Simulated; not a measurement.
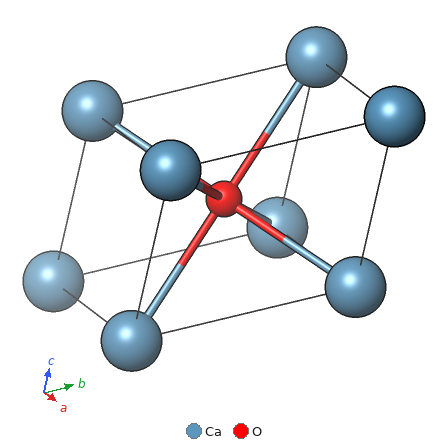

System: CaO, space group Fm-3m (No. 225) (cell built by us, not taken from a database). The picture shows the cell.

Input file:
```
crystal:
  lattice:
    - [0.0, 2.4153862323, 2.4153862323]
    - [2.4153862323, 0.0, 2.4153862323]
    - [2.4153862323, 2.4153862323, 0.0]
  atoms:
    - { symbol: Ca, position: [0.0, 0.0, 0.0] }
    - { symbol: O, position: [0.5, 0.5, 0.5] }
basis:
  ecutwfc: 420
kpoints:
  mp_grid: { grid: [8, 8, 8] }
hamiltonian:
  xc: pbe
scf:
  occupations: { method: fixed }
output:
  forces: true
  stress: true
  eigenvalues: true
elastic:
  mode: relaxed_ion
  stencil: two_point
```

Command:
```bash
dft run input.yaml --threads 1 --pin off --max-ram 2560MiB --backend cpu --events-out ev --progress --plain --runs-dir out
```

Method: elastic stress-strain coefficients at zero temperature from small strains of the given cell, Voigt order xx yy zz yz xz xy, Cartesian axes of the cell vectors; plane waves with PAW datasets, Γ-centred k mesh. Level: PBE, no spin polarisation.

- wave cutoff: 420 eV
- k mesh: 8×8×8
- occupations: fixed
- ions: relaxed
- strain amplitude: 0.002

Describe the result: the Young's modulus as a function of direction in the xy, xz and yz planes.

Over all directions E runs from 176 to 183 GPa, a ratio of 1.04, so the solid is nearly isotropic. E is 176 GPa along x, y and z alike, and 183 GPa along the body diagonal x + y + z. The Hill averages are K = 105 GPa and G = 74 GPa, Poisson's ratio 0.21; K/G = 1.42.

Stiffness matrix C (GPa), Voigt order:
```json
{"": "xx", "xx": "201.2", "yy": "57.6", "zz": "57.6", "yz": "0.0", "xz": "0.0", "xy": "0.0"}
{"": "yy", "xx": "57.6", "yy": "201.2", "zz": "57.6", "yz": "0.0", "xz": "0.0", "xy": "0.0"}
{"": "zz", "xx": "57.6", "yy": "57.6", "zz": "201.2", "yz": "0.0", "xz": "0.0", "xy": "0.0"}
{"": "yz", "xx": "0.0", "yy": "0.0", "zz": "0.0", "yz": "75.8", "xz": "0.0", "xy": "0.0"}
{"": "xz", "xx": "0.0", "yy": "0.0", "zz": "0.0", "yz": "0.0", "xz": "75.8", "xy": "0.0"}
{"": "xy", "xx": "0.0", "yy": "0.0", "zz": "0.0", "yz": "0.0", "xz": "0.0", "xy": "75.8"}
```

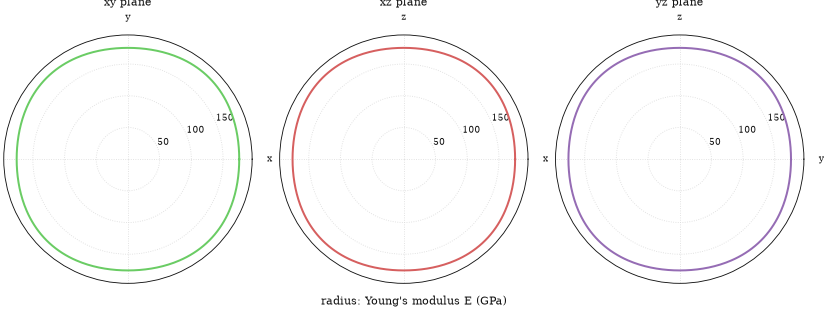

The PBE elastic-constant run behind this (2 atoms in its input) took 7 s of wall time on one thread of Arm Neoverse V1, with a peak memory of 0.3 GiB. The host was shared with other jobs. The program was a development build.
